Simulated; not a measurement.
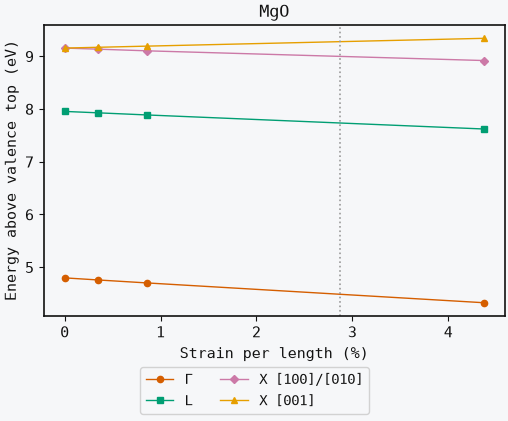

Lowest conduction level at each named k point, counted from the valence-band top at Γ. One run is left out (dotted line).

System: rocksalt MgO, space group Fm-3m (No. 225), 2 atoms in the primitive cell, relaxed with r2SCAN; unstrained, cubic a = 4.204 Å. The cell is strained along z with the other two lengths held; symmetry fixes the atoms. Points keep the names of the unstrained cell; those that the strain makes unlike carry their directions on the cubic axes x, y, z. PBE, built-in PAW set, no spin polarisation, no spin-orbit coupling, 10×10×10 k mesh, 420 eV cutoff, Fermi-Dirac smearing of 0.02 eV.

| strain | Γ (eV) | L (eV) | X [100]/[010] (eV) | X [001] (eV) |
| --- | --- | --- | --- | --- |
| 0 % | 4.80 | 7.95 | 9.15 | 9.15 |
| +0.35 % | 4.76 | 7.93 | 9.13 | 9.17 |
| +0.86 % | 4.70 | 7.89 | 9.10 | 9.19 |
| +4.37 % | 4.33 | 7.62 | 8.92 | 9.34 |

Estimate the values at +2.87 %.

Fits through the other points give 4.49 eV at Γ, 7.73 eV at L, 9.00 eV at X [100]/[010] and 9.28 eV at X [001] (straight lines). The run itself gives 4.48, 7.73, 8.99 and 9.28 eV, within 0.01 eV of the estimates.

How does the strain split the X points of the conduction band?

Unstrained, the X points are equivalent. At +4.37 % the lowest conduction level is 8.92 eV at X [100]/[010] and 9.34 eV at X [001] above the valence top, a splitting of 0.42 eV, or 96 meV for each 1 % of strain on average.

The strain splits the threefold valence top at Γ, and levels count from its highest part. LDA, GGA and most meta-GGA functionals understate gaps.

Run times: 5 timed runs behind this (PBE single point; inputs of 2 atoms) needed 0.32 to 1.1 s of wall time each (median 0.68 s), on 4 threads of Intel Xeon Platinum 8488C (Sapphire Rapids), where recorded. Some hosts were shared, and the program was a development build.
